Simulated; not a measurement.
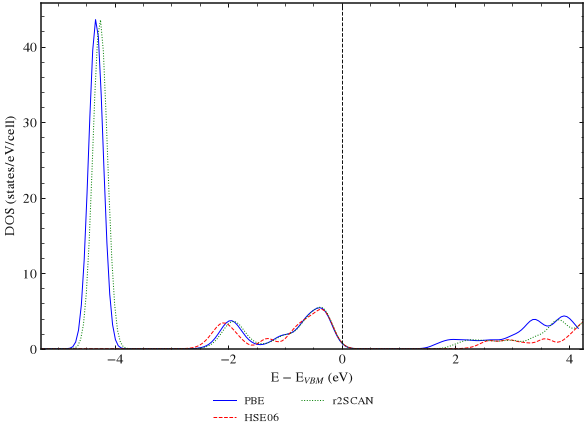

Total densities of states of LuAs, space group I-4m2 (No. 119), 2 atoms in the cell, zincblende type, uniaxial (z) strain +5.2%, by three methods on the same cell. The curves are built from the levels of the k mesh with Gaussians 0.3 eV wide, which also blur the band edges. Each is counted from its own valence-band top.

Question: How do the methods compare?

Answer: PBE gives a gap of 1.51 eV, HSE06 gives a gap of 2.22 eV and r2SCAN gives a gap of 1.83 eV.

Settings. PBE: DFT, PBE, plane waves, PAW, no spin polarisation, 8×8×8 k mesh, 420 eV cutoff, Fermi-Dirac smearing of 0.02 eV. HSE06: DFT, HSE06, plane waves, PAW, no spin polarisation, 6×6×6 k mesh, 420 eV cutoff. r2SCAN: DFT, r2SCAN, plane waves, PAW, no spin polarisation, 8×8×8 k mesh, 500 eV cutoff.

Spin-orbit coupling is left out, which matters for Lu.

Wall-clock times with 2 atoms in the input: PBE single point, 7.5 s; r2SCAN single point, 15 s; HSE06 single point, 2.4 min. They ran on 4 threads (processor not recorded). Each time covers all that its run computed. The program was a development build.
